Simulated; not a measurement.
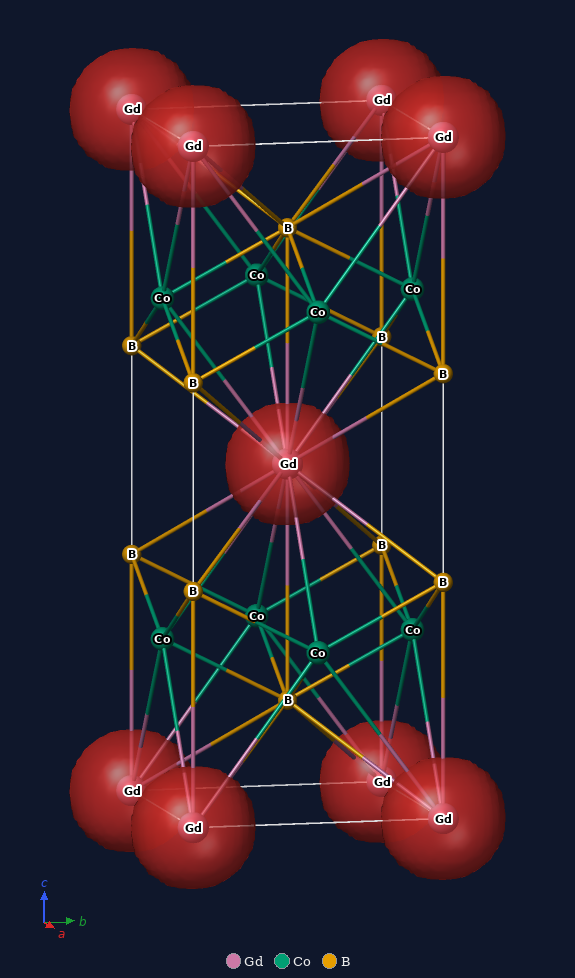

Figure 1: GdCo2B2. Isosurfaces of the spin density at +0.3 (red) and −0.3 e/Å³ (blue), seen slightly off an axis. Sticks mark near contacts.

Space group I4/mmm; a generated structure, not necessarily the stable one; spin-polarised.

These are results of DFT PBEsol, scalar-relativistic, plane waves, PAW, not measurements.

Core electrons are frozen (PAW), and the valence fields are smoothed inside the atomic spheres.

> Describe the spin distribution.

The largest spin moments sit on Gd: +6.9 μB (×2) in one cell of 10 atoms: parallel main moments, as the calculation's own cell holds one site of this kind. The cell of the calculation (5 atoms) carries 7.0 μB of net spin moment. Only one sign reaches the isovalue.

Time and hardware: the PBEsol cell relaxation behind this (5 atoms in its input) took 39 s (wall time) on 8 threads of Arm Neoverse V1, with a peak memory of 0.96 GiB. The host was shared with other jobs. The program was a development build.
